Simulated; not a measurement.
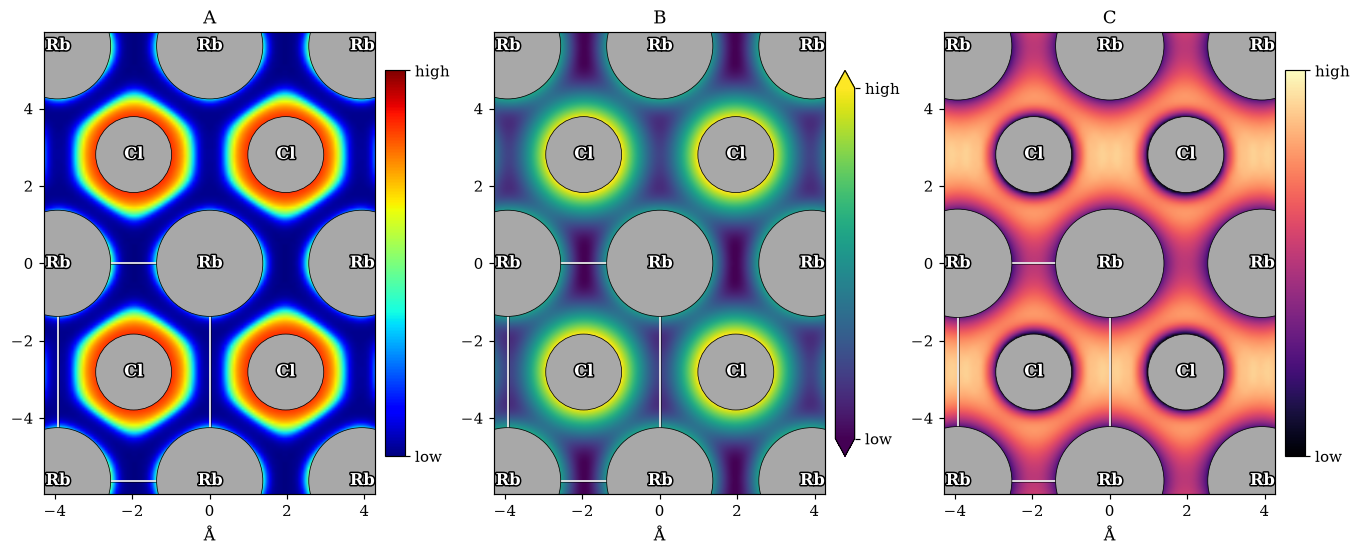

RbCl: 3 fields on the (101) plane of the conventional cell, with unlabelled colour scales. Grey discs cover the atomic cores.

Space group P4/mmm; started from the CsCl prototype, which need not be the ambient phase; changed on purpose from its base cell (uniaxial x strain +2.1%).

Computed with DFT, HSE06, plane waves, PAW.

> Which field does each panel show? The fields are: electron localisation function, electrostatic potential energy of an electron and valence pseudo-density.

Panel A: electron localisation function. Panel B: valence pseudo-density. Panel C: electrostatic potential energy of an electron (low next to the atoms, rising into the space between them). From the grid: Rb–Cl (3.43 Å): ρ at the midpoint is about 0.06 e/Å³; the ELF is about 0.05 at the midpoint (an ionic contact with no shared pair).

Timing: the HSE06 single point behind this (2 atoms in its input) took 36 s on 4 threads (processor not recorded). Command: `dft run input.yaml --threads 4 --pin off --max-ram 3686MiB --backend cpu --events-out ev --progress --plain --runs-dir out`. The program was a development build.
